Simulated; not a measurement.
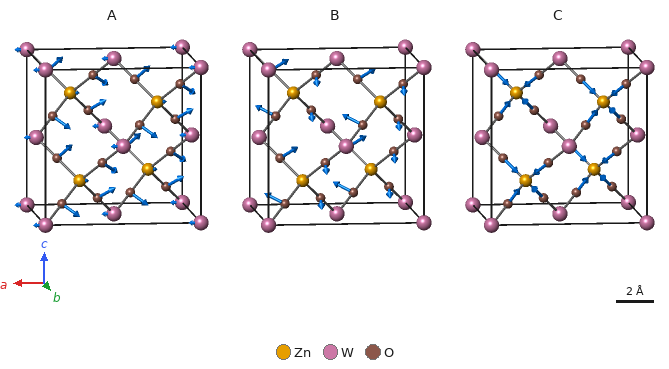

Modes of a crystal of ZnWO$_{4}$ (a generated structure), space group F-43m (No. 216), at the zone centre (one member of each degenerate set). The blue arrows are the displacements of the atoms (eigenvector over the root of the mass), of arbitrary overall length and sign. The picture is a ball-and-stick view of the conventional cell (4 times the calculation's cell), seen from a free direction. Lengths and directions refer to the drawn axes.

These are results of DFT PBE, scalar-relativistic, plane waves, PAW, not measurements.

Frequencies are those without the non-analytic (LO–TO) term.

> Give the symmetry species and the selection rules of each.

A is T₂, infrared- and Raman-active by symmetry (302 cm⁻¹). B is T₁, silent by symmetry (neither infrared- nor Raman-active) (27 cm⁻¹). C is A₁, Raman-active by symmetry (1011 cm⁻¹).

Cost: the PBE phonon run behind this took 6.7 min of wall time on one thread of Intel Xeon 6975P-C (Granite Rapids), with a peak memory of 1.6 GiB. The host was shared, and the program was a development build.
